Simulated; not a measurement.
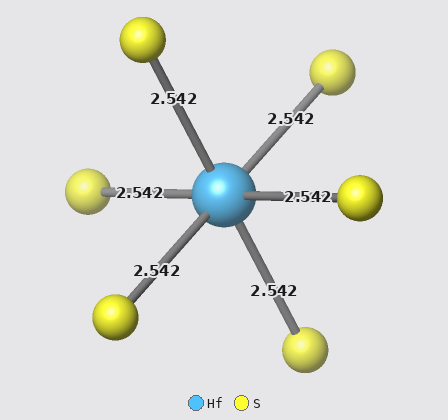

The surroundings of site Hf1 (at 0.000, 0.000, 0.000) in HfS₂ (P-3m1), with bond lengths in Å.

The cell is taken from the input geometry of an electronic-structure calculation (not necessarily at equilibrium); the starting structure was generated, so it need not be a known form of this composition.

```
CELL_PARAMETERS angstrom
3.63030 0.00000 0.00000
-1.81515 3.14393 0.00000
0.00000 0.00000 5.87836
ATOMIC_POSITIONS crystal
Hf 0.00000 0.00000 0.00000
S 0.33333 0.66667 0.24463
S 0.66667 0.33333 0.75537
```

Bond valence s = exp((R0 − d)/b), R0 fitted to published crystal structures with b = 0.37 Å; R0 in Å: Hf4+–S 2.397.

> Calculate the bond-valence sum of Hf1 from the bonds drawn.

6 × 0.676 = 4.05 v.u., against a formal valence of 4: a close match.

> And over the whole structure?

| site | x, y, z | formal valence | bond-valence sum | difference |
| --- | --- | --- | --- | --- |
| Hf1 | 0.000, 0.000, 0.000 | +4 | 4.09 | 0.09 |
| S1 | 0.333, 0.667, 0.245 | −2 | 2.04 | 0.04 |

These sums include all anions within 5 Å. The global instability index (root mean square of the differences over all atoms) is 0.06 v.u.: little strain. The cell was not relaxed for this table, and a volume that is off by a few per cent shifts all sums together.

Run time: the r2SCAN single point behind this (3 atoms in its input) took 1.7 s of wall time on 4 threads of Arm Neoverse V2. Launch command: `dft run input.yaml --threads 4 --pin off --max-ram 3686MiB --backend cpu --events-out ev --progress --plain --runs-dir out`. The host was shared, and the program was a development build.
